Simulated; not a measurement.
## Gd: single-point calculation

The run: single-point calculation of Gd (P6₃/mmc, 4 atoms in the cell). Method and program: DFT, PBEsol, all-electron LAPW, scalar-relativistic, spin-polarised.

It belongs to a series of runs on one base structure; here: dhcp relaxed under pressure, LAPW. Figures and captions count atoms from 1; the log counts them from 0 in places.

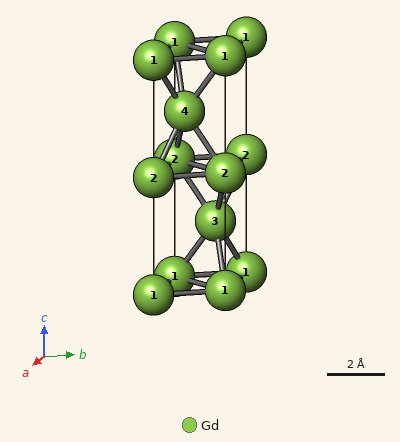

Fig. 1: The structure (ball-and-stick view of the cell of the calculation, seen slightly off an axis; atoms are numbered from 1 in the order of the input). An atom can appear more than once, as a periodic image. Near neighbours in the periodic cell (some may lie outside the picture): Gd has 12 Gd at 2.61 to 2.62 Å.

### Input file
```yaml
crystal:
  lattice:
    - [2.6058935761, 0.0, 0.0]
    - [-1.3029467881, 2.2567700364, 0.0]
    - [0.0, 0.0, 8.5807948348]
  atoms:
    - { symbol: Gd, position: [0.0, 0.0, 0.0], spin: 7.0 }
    - { symbol: Gd, position: [0.0, 0.0, 0.5], spin: 7.0 }
    - { symbol: Gd, position: [0.3333333333, 0.6666666667, 0.25], spin: 7.0 }
    - { symbol: Gd, position: [0.6666666667, 0.3333333333, 0.75], spin: 7.0 }
magnetization:
  spin_polarized: true
kpoints:
  mp_grid: { grid: [14, 14, 4] }
scf:
  occupations: { method: fermi_dirac, width: 0.08 }
hamiltonian:
  xc: pbesol
  pseudopotentials: { kind: all_electron, lapw: { basis_error: 0.0005 } }
output:
  forces: true
  stress: true
  eigenvalues: true
  populations: true
```

Run on 2 threads of Arm Neoverse V2, 112 GiB of memory available, shared host.

Launched with:
```bash
dft run input.yaml --threads 2 --pin off --max-ram 7168MiB --backend cpu --events-out ev --progress --plain --runs-dir out
```

### The program's output
```
Gd: projections on atomic orbitals take those of the free atom 1s2 2s2 2p6 3s2 3p6 3d10 4s2 4p6 4d10 4f7 5s2 5p6 5d1 6s2, of charge +0.00 (hamiltonian.pseudopotentials.projection_atoms)
LAPW: plane waves up to 9.837 Å⁻¹, error target 5.0e-4 eV per atom; small_component_spin mean_spin; Gd in spheres of 1.303 Å, 36 of its electrons in bands, Dirac shells [] (how accurate: hamiltonian.pseudopotentials.lapw.basis_error, Limitations)
Engine: dft, aarch64-unknown-linux-gnu
Pseudopotentials: kind: all_electron
Pseudopotential: Gd, LAPW, valence charge 36, lapw/all_electron/scalar/gaussian/Gd, Koelling and Harmon's equation, gaussian nucleus
Functional definition: PBEsol
  exchange = pbesol_x
  correlation = pbesol_c
Crystal: 4 atoms, lattice volume = 50.463 Å³
Basis set: ecut = 368.6655262195046 eV, 777 PW (Γ), exchange–correlation at level 2
Bands: 104, of which v1, the nominal top of the filled ones, is band 72 counted from 1 (71 counted from 0)
Symmetry: 24 space group operations
Space group: P63/mmc (ITA 194), of the structure as read, at distance tolerance 3.7e-5 Å
Magnetic group: BNS 194.263 (UNI 1493), of the structure as read, at distance tolerance 3.7e-5 Å
k-points: 72 of 784
Non-local potential: Gd, projectors of the file, none
Initial density: superposition of atomic densities (chi_scale 0.1, normalization cell)
Starting moments: Σ|m| = 28 μB on 4 of 4 sites
Initial wavefunctions: plane waves of lowest kinetic energy (no species holds an atomic orbital)
Functional: x = pbesol(κ = 0.804, μ = 0.12345679012345678), c = pbesol(β = 0.046)
iter 1 solved again at ethr=5.79e-5 eV; its pass at ethr=1.00e-1 eV (dr2=8.34e-2 eV) is discarded
SCF iter   1: F=—  HF=-1226341.300868 eV  |F-HF|=—  |Δ(HF+E_count)|=         —  Δρ=2.77e-2 (↑2.77e-2 ↓2.48e-2)  dr2=8.38e-2  dr2_m=2.87e-1  M=25.733 μB ∫|m|=25.746 μB  β_m=0.30  ethr=5.79e-5  ⟨swp⟩=3.0  Hψ=98444  notcnv=0
Mixer restart at iter 1: flushing history
preconditioner: auto → Kerker (q_TF=auto, 3.249 Å⁻¹)  [metal: Δε(μ)=0.003 eV  Ē_g=18.801 eV  σ=0.080 eV  W_gap=0.01  n_scr=38 (ndim 8)  ℏωp=44.0 eV  f_vac=0.000  D(μ)=3.47/eV (n_scr^D=38)]
spin=Collinear: Kerker preconditioning applied to the charge; magnetization (m = ρ↑ − ρ↓) channel mixes plain (no charge-response kernel on spin).
SCF iter   2: F=—  HF=-1226340.914625 eV  |F-HF|=—  |Δ(HF+E_count)|=   3.86e-1  Δρ=1.83e-2 (↑1.83e-2 ↓1.76e-2)  dr2=4.69e-2  dr2_m=1.33e-1  M=25.769 μB ∫|m|=25.784 μB  β_m=0.54  ethr=5.79e-5  ⟨swp⟩=2.2  Hψ=43537  notcnv=0
SCF iter   3: F=—  HF=-1226340.883606 eV  |F-HF|=—  |Δ(HF+E_count)|=   3.10e-2  Δρ=5.55e-3 (↑5.55e-3 ↓4.66e-3)  dr2=1.27e-2  dr2_m=7.27e-3  M=25.687 μB ∫|m|=25.712 μB  β_m=0.45  ethr=3.26e-5  ⟨swp⟩=2.6  Hψ=44199  notcnv=0
SCF iter   4: F=—  HF=-1226340.790936 eV  |F-HF|=—  |Δ(HF+E_count)|=   9.27e-2  Δρ=1.61e-3 (↑1.44e-3 ↓1.61e-3)  dr2=3.64e-3  dr2_m=6.32e-5  M=25.771 μB ∫|m|=25.797 μB  β_m=0.55  ethr=8.83e-6  ⟨swp⟩=3.0  Hψ=44922  notcnv=0
SCF iter   5: F=—  HF=-1226340.800756 eV  |F-HF|=—  |Δ(HF+E_count)|=         —  Δρ=1.08e-3 (↑9.75e-4 ↓1.08e-3)  dr2=1.69e-3  dr2_m=1.43e-5  M=25.797 μB ∫|m|=25.822 μB  β_m=0.77  ethr=2.53e-6  ⟨swp⟩=2.6  Hψ=43395  notcnv=0
the basis was enlarged: its passes take 7.3 MiB over the memory plan, 2 of 2 planned eigensolver slots
iter 6 solved again at ethr=1.03e-7 eV; its pass at ethr=1.18e-6 eV (dr2=1.48e-4 eV) is discarded
SCF iter   6: F=—  HF=-1226340.811350 eV  |F-HF|=—  |Δ(HF+E_count)|=   1.06e-2  Δρ=3.76e-4 (↑3.25e-4 ↓3.76e-4)  dr2=1.48e-4  dr2_m=1.45e-5  M=25.833 μB ∫|m|=25.859 μB  β_m=0.89  ethr=1.03e-7  ⟨swp⟩=2.0  Hψ=72170  notcnv=0
SCF iter   7: F=—  HF=-1226340.814660 eV  |F-HF|=—  |Δ(HF+E_count)|=   3.31e-3  Δρ=1.93e-4 (↑1.93e-4 ↓1.64e-4)  dr2=1.03e-4  dr2_m=5.11e-6  M=25.857 μB ∫|m|=25.883 μB  β_m=0.63  ethr=1.03e-7  ⟨swp⟩=3.0  Hψ=45619  notcnv=0
SCF iter   8: F=—  HF=-1226340.814804 eV  |F-HF|=—  |Δ(HF+E_count)|=   1.45e-4  Δρ=9.66e-5 (↑7.14e-5 ↓9.66e-5)  dr2=7.96e-6  dr2_m=1.35e-6  M=25.861 μB ∫|m|=25.887 μB  β_m=0.81  ethr=7.15e-8  ⟨swp⟩=2.8  Hψ=43669  notcnv=0
SCF iter   9: F=—  HF=-1226340.815259 eV  |F-HF|=—  |Δ(HF+E_count)|=   4.55e-4  Δρ=5.14e-5 (↑3.45e-5 ↓5.14e-5)  dr2=2.27e-6  dr2_m=3.36e-7  M=25.871 μB ∫|m|=25.896 μB  β_m=0.91  ethr=5.53e-9  ⟨swp⟩=3.0  Hψ=46027  notcnv=0
SCF iter  10: F=—  HF=-1226340.815354 eV  |F-HF|=—  |Δ(HF+E_count)|=   9.49e-5  Δρ=1.32e-5 (↑8.30e-6 ↓1.32e-5)  dr2=1.81e-7  dr2_m=8.94e-9  M=25.877 μB ∫|m|=25.902 μB  β_m=0.95  ethr=1.58e-9  ⟨swp⟩=3.0  Hψ=45971  notcnv=0
SCF iter  11: F=—  HF=-1226340.815357 eV  |F-HF|=—  |Δ(HF+E_count)|=   2.83e-6  Δρ=2.19e-6 (↑2.19e-6 ↓2.03e-6)  dr2=6.03e-9  dr2_m=5.17e-10  M=25.878 μB ∫|m|=25.903 μB  β_m=0.95  ethr=1.26e-10  ⟨swp⟩=3.0  Hψ=44789  notcnv=0
SCF iter  12: F=—  HF=-1226340.815357 eV  |F-HF|=—  |Δ(HF+E_count)|=   3.61e-8  Δρ=1.75e-6 (↑1.41e-6 ↓1.75e-6)  dr2=3.49e-9  dr2_m=2.30e-10  M=25.878 μB ∫|m|=25.903 μB  β_m=0.96  ethr=2.26e-11 (applied; sched 4.19e-12)  ⟨swp⟩=2.0  Hψ=42990  notcnv=0
SCF iter  13: F=—  HF=-1226340.815357 eV  |F-HF|=—  |Δ(HF+E_count)|=   3.26e-9  Δρ=1.39e-6 (↑1.08e-6 ↓1.39e-6)  dr2=1.08e-9  dr2_m=4.41e-10  M=25.878 μB ∫|m|=25.903 μB  β_m=0.88  ethr=2.25e-11 (applied; sched 2.42e-12)  ⟨swp⟩=2.0  Hψ=42993  notcnv=0
SCF iter  14: F=-1226340.815357 eV  HF=-1226340.815357 eV  |F-HF|=2.07e-8  |Δ(HF+E_count)|=   4.00e-8  Δρ=1.62e-6 (↑9.07e-7 ↓1.62e-6)  dr2=1.67e-9  dr2_m=4.62e-10  M=25.878 μB ∫|m|=25.903 μB  ethr=2.25e-11 (applied; sched 1.00e-12)  ⟨swp⟩=2.0  Hψ=42987  notcnv=0
SCF 1 converged in 14 iterations: F = -1226340.815357 eV  dr2 = 1.67e-9
```

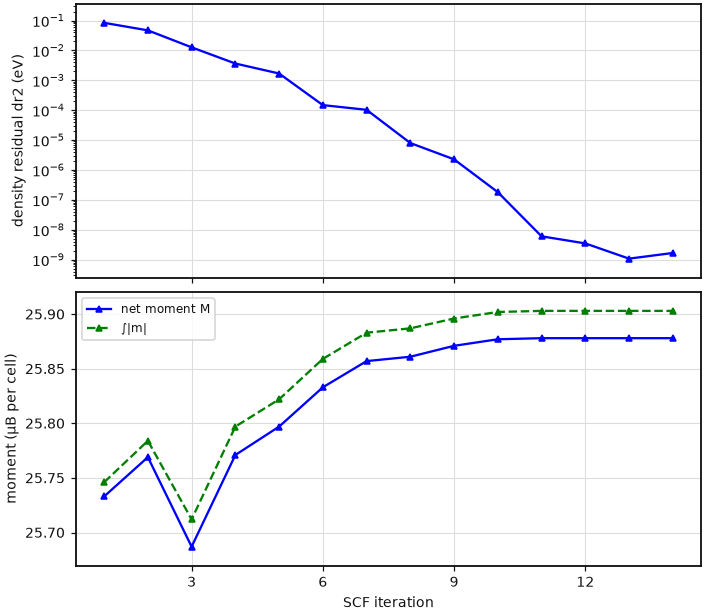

Fig. 2: Convergence of the self-consistent field: density residual dr2 and magnetic moment against the SCF iteration. The residual falls almost steadily, with no more than small rises. The net moment goes from 25.7 to 25.9 μB per cell.

```
the search or the solves at the SCF's close seem to have found levels that the self-consistency loop had missed (the run counts 1). By its estimate they hold under 1e-12 electrons; where the run keeps them, the occupations were computed again with them
SCF converged after 14 iterations
Magnetization: 25.8784 μB (84.9392 up, 59.0608 down)
Absolute magnetization: 25.9033 μB (∫|ρ↑−ρ↓|)
Spin contamination: 0.3518 ħ² per cell (⟨S²⟩ above its minimum at these occupations)
Per-site moments (μB) at R_I (Å): [(6.456267002366676, 1.3029467686168898), (6.456267002366676, 1.3029467686168898), (6.433921397328223, 1.3029467686168898), (6.433921397328223, 1.3029467686168898)]
Free energy (F): -1226340.815357 eV
Harris-Foulkes:  -1226340.815357 eV  (|F-HF|=2.07e-8)
Internal energy: -1226340.742785 eV  (E = F + TS)
E sigma→0 (E₀):  -1226340.779071 eV
Entropy (-TS):   -0.072572 eV (-18.143 meV/atom)
Fermi energy:    38.869960 eV
--- Per-component energies (eV) ---
  E_band       = -10216.445057
  E_kinetic    = 1333036.401238
  E_xc         = -26848.012457
  E_electrostatic = -2532529.131566  (all electrons and nuclei)
  E_smearing   = -0.072572  (= −TS)
  E_closure    = 0.000000  (closes the sum)
  E_atoms      = -1226298.433304  (free atoms, spherical and without spin; not in F)
  Σ components = -1226340.815357   (vs F -1226340.815357, Δ=0.00e0)
  Basis errors (estimates in eV, not in F): energy 1.2e-4 per atom: plane waves 9.5e-5 (4.8e-5 summed), levels above the bands 9.3e-77, relativity 1.7e-7, radial functions 2.1e-5, core shells 5.5e-10; eigenvalues (radial functions only) 2.7e-6; not estimated: angular momenta, meshes, grids; target (lapw.basis_error) 5.0e-4; muffin-tin radii Gd 1.303 Å
--- Forces (eV/Å), atoms counted from 1 ---
  atom   1  Gd     0.00000000     0.00000000    -0.00000000
  atom   2  Gd     0.00000000     0.00000000     0.00000000
  atom   3  Gd     0.00000000    -0.00000000     0.00000000
  atom   4  Gd    -0.00000000     0.00000000    -0.00000000
  max |Σ_I F_I| component: 1.85e-17 eV/Å
--- Stress (GPa, compression-positive) ---
      140.287681      -0.000000      -0.000000
       -0.000000     140.287681       0.000000
       -0.000000       0.000000     140.324848
  P = ⅓ Tr σ = 140.3001 GPa (1403.001 kbar)
--- Band table (eV; the first three rows and the last of 144) ---
  k-point 0 ↑: bands = ["-323.7857", "-323.7857", "-323.7039", "-323.7039", "-230.9648", "-230.9648", "-230.9648", "-230.9648", "-230.9597", "-230.9597", "-230.8892", "-230.8892", "-230.8892", "-230.8892", "-230.8700", "-230.8700", "-102.6913", "-102.6913", "-102.6913", "-102.6913", "-102.6837", "-102.6837", "-102.6837", "-102.6837", "-102.6776", "-102.6776", "-102.6182", "-102.6182", "-102.6182", "-102.6182", "-102.6076", "-102.6076", "-102.5989", "-102.5989", "-102.5989", "-102.5989", "-7.5079", "-6.5824", "-6.5627", "-5.4209", "11.8954", "15.6127", "15.6204", "19.3692", "19.3692", "19.8808", "19.8808", "19.8942", "19.8942", "20.3619", "20.4519", "20.4519", "34.2911", "34.3245", "34.4553", "34.5388", "34.8873", "35.0731", "35.3660", "35.3660", "35.3840", "35.3840", "35.3911", "35.4597", "35.5387", "35.5387", "35.5635", "35.5635", "35.8344", "35.8344", "35.9181", "35.9181", "35.9973", "36.2798", "36.2798", "36.3833", "36.3833", "36.4051", "36.4101", "36.4677", "36.4727", "36.6543", "37.3451", "37.4786", "39.8644", "39.8644", "40.1739", "40.1739", "40.2806", "41.4203", "41.4203", "41.9056", "41.9056", "43.6856", "43.7284", "45.3980", "45.3980", "47.1590", "47.1590", "48.9723", "49.3642", "49.3642", "51.7345", "51.7345"]
  k-point 1 ↑: bands = ["-323.7857", "-323.7857", "-323.7039", "-323.7039", "-230.9648", "-230.9648", "-230.9648", "-230.9648", "-230.9597", "-230.9597", "-230.8892", "-230.8892", "-230.8892", "-230.8892", "-230.8700", "-230.8700", "-102.6913", "-102.6913", "-102.6913", "-102.6913", "-102.6837", "-102.6837", "-102.6837", "-102.6837", "-102.6776", "-102.6776", "-102.6182", "-102.6182", "-102.6182", "-102.6182", "-102.6076", "-102.6076", "-102.5989", "-102.5989", "-102.5989", "-102.5989", "-7.4422", "-6.9506", "-6.1637", "-5.5192", "12.1657", "14.1351", "17.2287", "19.4072", "19.4072", "19.6841", "19.6841", "19.9187", "20.0976", "20.0976", "20.4071", "20.4071", "34.2985", "34.3255", "34.4563", "34.5189", "34.9205", "35.0547", "35.3756", "35.3756", "35.3840", "35.3895", "35.3895", "35.4155", "35.5164", "35.5164", "35.5280", "35.5280", "35.9063", "35.9063", "35.9783", "35.9783", "36.1386", "36.2281", "36.2281", "36.3182", "36.3182", "36.4057", "36.4093", "36.4685", "36.4720", "36.9074", "37.0520", "37.8374", "40.0196", "40.0196", "40.2426", "40.3254", "40.3254", "41.2102", "41.2102", "41.6468", "41.6468", "41.7567", "45.7349", "45.7770", "45.7770", "47.1038", "47.1038", "48.5931", "49.4928", "49.4928", "51.2420", "51.2420"]
  k-point 2 ↑: bands = ["-323.7857", "-323.7857", "-323.7039", "-323.7039", "-230.9648", "-230.9648", "-230.9648", "-230.9648", "-230.9597", "-230.9597", "-230.8892", "-230.8892", "-230.8892", "-230.8892", "-230.8700", "-230.8700", "-102.6913", "-102.6913", "-102.6913", "-102.6913", "-102.6837", "-102.6837", "-102.6837", "-102.6837", "-102.6776", "-102.6776", "-102.6182", "-102.6182", "-102.6182", "-102.6182", "-102.6076", "-102.6076", "-102.5989", "-102.5989", "-102.5989", "-102.5989", "-7.2507", "-7.2507", "-5.7881", "-5.7881", "12.9426", "12.9426", "18.7607", "18.7607", "19.5168", "19.5168", "19.5168", "19.5168", "20.2812", "20.2812", "20.2812", "20.2812", "34.3153", "34.3153", "34.4799", "34.4799", "34.9938", "34.9938", "35.3793", "35.3793", "35.3925", "35.3925", "35.3925", "35.3925", "35.4954", "35.4954", "35.4954", "35.4954", "36.0291", "36.0291", "36.0291", "36.0291", "36.1899", "36.1899", "36.1899", "36.1899", "36.4075", "36.4075", "36.4682", "36.4682", "36.4703", "36.4703", "37.7682", "37.7682", "40.3613", "40.3613", "40.3613", "40.3613", "40.4848", "40.4848", "41.1660", "41.1660", "41.1660", "41.1660", "46.5630", "46.5630", "46.5630", "46.5630", "47.4618", "47.4618", "50.2235", "50.2235", "50.2235", "50.2235"]
  k-point 71 ↓: bands = ["-318.3086", "-318.3086", "-318.2622", "-318.2622", "-225.5257", "-225.5257", "-225.5256", "-225.5256", "-225.5250", "-225.5250", "-225.4844", "-225.4844", "-225.4844", "-225.4844", "-225.4728", "-225.4728", "-97.3053", "-97.3053", "-97.3051", "-97.3051", "-97.3021", "-97.3021", "-97.3017", "-97.3017", "-97.3014", "-97.3014", "-97.2657", "-97.2657", "-97.2652", "-97.2652", "-97.2625", "-97.2625", "-97.2624", "-97.2624", "-97.2510", "-97.2510", "-2.0323", "-2.0323", "-1.8719", "-1.8719", "14.9862", "14.9862", "15.5421", "15.5421", "16.5175", "16.5175", "17.2059", "17.2059", "19.8107", "19.8107", "20.3631", "20.3631", "34.4941", "34.4941", "37.9591", "37.9591", "38.5259", "38.5259", "39.2948", "39.2948", "39.5920", "39.5920", "39.7419", "39.7419", "39.9758", "39.9758", "40.2511", "40.2511", "40.3507", "40.3507", "40.5306", "40.5306", "40.6504", "40.6504", "40.8203", "40.8203", "40.9951", "40.9951", "41.0227", "41.0227", "41.0811", "41.0811", "41.5209", "41.5209", "42.0227", "42.0227", "42.4076", "42.4076", "44.5967", "44.5967", "45.0472", "45.0472", "46.5080", "46.5080", "47.7232", "47.7232", "51.9479", "51.9479", "53.2165", "53.2165", "57.9544", "57.9544", "59.0949", "59.0949"]
--- Löwdin populations: 4 sites ---
  site symbol       q [e]    m [muB]
     0     Gd     63.9536     6.4932
     1     Gd     63.9536     6.4932
     2     Gd     63.9560     6.4785
     3     Gd     63.9560     6.4785
  spilling = 0.000707 (of n_electrons = 256.000000)
```

### File populations.tsv
```
# site	symbol	l	j	q_up	q_dn
# orbitals = lowdin
# n_electrons = 256.000000
# spilling = 0.000707
# projection_atom_Gd: 1s2 2s2 2p6 3s2 3p6 3d10 4s2 4p6 4d10 4f7 5s2 5p6 5d1 6s2
0	Gd	0_1S	-	0.999998	0.999998
0	Gd	0_2S	-	0.999930	0.999919
0	Gd	0_3S	-	0.999090	0.998935
0	Gd	0_4S	-	0.990662	0.989117
0	Gd	0_5S	-	0.877783	0.855855
0	Gd	0_6S	-	0.176085	0.162576
0	Gd	1_2P	-	3.000000	3.000000
0	Gd	1_3P	-	2.999967	2.999969
0	Gd	1_4P	-	2.998189	2.998103
0	Gd	1_5P	-	2.789223	2.718041
0	Gd	2_3D	-	4.999996	4.999999
0	Gd	2_4D	-	4.999537	4.999629
0	Gd	2_5D	-	1.540554	1.485127
0	Gd	3_4F	-	6.852407	0.522917
1	Gd	0_1S	-	0.999998	0.999998
1	Gd	0_2S	-	0.999930	0.999919
1	Gd	0_3S	-	0.999090	0.998935
1	Gd	0_4S	-	0.990662	0.989117
1	Gd	0_5S	-	0.877783	0.855855
1	Gd	0_6S	-	0.176085	0.162576
1	Gd	1_2P	-	3.000000	3.000000
1	Gd	1_3P	-	2.999967	2.999969
1	Gd	1_4P	-	2.998189	2.998103
1	Gd	1_5P	-	2.789223	2.718041
1	Gd	2_3D	-	4.999996	4.999999
1	Gd	2_4D	-	4.999537	4.999629
1	Gd	2_5D	-	1.540554	1.485127
1	Gd	3_4F	-	6.852407	0.522917
2	Gd	0_1S	-	0.999998	0.999998
2	Gd	0_2S	-	0.999932	0.999921
2	Gd	0_3S	-	0.999110	0.998962
2	Gd	0_4S	-	0.990859	0.989385
2	Gd	0_5S	-	0.880198	0.859369
2	Gd	0_6S	-	0.177408	0.164020
2	Gd	1_2P	-	3.000000	3.000000
2	Gd	1_3P	-	2.999967	2.999970
2	Gd	1_4P	-	2.998190	2.998150
2	Gd	1_5P	-	2.788497	2.726559
2	Gd	2_3D	-	4.999996	4.999999
2	Gd	2_4D	-	4.999536	4.999623
2	Gd	2_5D	-	1.540446	1.451373
2	Gd	3_4F	-	6.843116	0.551376
3	Gd	0_1S	-	0.999998	0.999998
3	Gd	0_2S	-	0.999932	0.999921
3	Gd	0_3S	-	0.999110	0.998962
3	Gd	0_4S	-	0.990859	0.989385
3	Gd	0_5S	-	0.880198	0.859369
3	Gd	0_6S	-	0.177408	0.164020
3	Gd	1_2P	-	3.000000	3.000000
3	Gd	1_3P	-	2.999967	2.999970
3	Gd	1_4P	-	2.998190	2.998150
3	Gd	1_5P	-	2.788497	2.726559
3	Gd	2_3D	-	4.999996	4.999999
3	Gd	2_4D	-	4.999536	4.999623
3	Gd	2_5D	-	1.540446	1.451373
3	Gd	3_4F	-	6.843116	0.551376
```

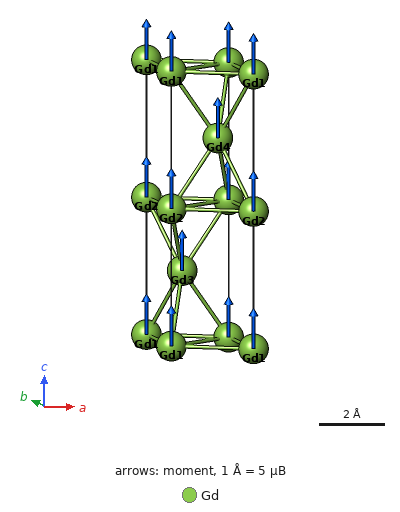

Fig. 3: Magnetic moments of the sites as blue arrows (ball-and-stick view of the cell of the calculation, seen slightly off an axis; atoms are numbered from 1 in the order of the input); small moments hardly show. The run is collinear, so the axis drawn is arbitrary. Site moments: Gd1, Gd2 (6.46 μB); Gd3, Gd4 (6.43 μB). They are counted near the atoms and needn't add up to the moment of the cell.

### Key numbers

- outcome: converged
- space group (tolerance 0.01 Å): P6₃/mmc (194)
- electrons in bands: 144
- free energy: −1226340.8154 eV
- Fermi energy: 38.870 eV
- net moment of the cell: 25.88 μB
- integrated absolute moment: 25.90 μB
- pressure: 140.30 GPa
- largest force (length of the vector): under 0.001 eV/Å
- wall time: 4.8 min (CPU time 9.5 min)
- peak memory: 2.2 GiB

The cell is under a pressure of 140 GPa at this level, so it is not at its volume of zero pressure.
